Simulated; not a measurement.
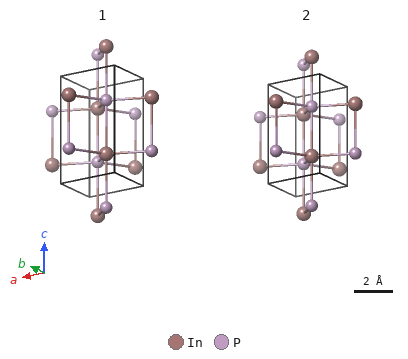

Two geometries of crystalline InP (built on the h-MgO (five-fold) type), drawn at one scale. One is the start of a relaxation, the other its converged end. A ball-and-stick model of the cell of the calculation, seen from a free direction.

All numbers below come from an electronic-structure code, DFT, PBEsol, plane waves, PAW. Set-up: plane-wave cutoff 420 eV; k-point mesh 6 × 6 × 4; occupations fermi dirac; smearing width 0.03 eV; no spin polarisation; cell and atoms relaxed; force threshold 0.01 eV/Å; at most 120 steps.

> Which of the two is the end point?

Structure 1 is the relaxed one. The energy falls by 0.638 eV per cell of the calculation in 6 accepted moves (8 points after the start). All forces vanish by symmetry, so only the cell relaxes. Pressure: 16.03 GPa at the start and 0.01 GPa at the end. The SCF was repeated twice at an unchanged geometry on a basis and grid sized afresh for the cell, which shifted the energy by 6.5 meV per cell of the calculation at most. No atom moves by more than 0.005 Å relative to the cell. The volume changes by +18.0 %, with a = b 4.245 → 4.431 Å (+4.4 %), c 5.306 → 5.746 Å (+8.3 %). Near-neighbour distances that change, for instance: In–P 2.653 → 2.873 Å, In–P 2.451 → 2.558 Å. The space group stays P6_3/mmc (No. 194).

Timing: the PBEsol relaxation behind this (4 atoms in its input) took 6.9 s on 2 threads of AMD EPYC 7R13 (Zen 3), with a peak memory of 0.6 GiB. The command was `dft run input.yaml --threads 2 --pin off --max-ram 20275MiB --backend cpu --events-out ev --progress --plain --runs-dir out`. The host was shared with other jobs. The program was a development build.
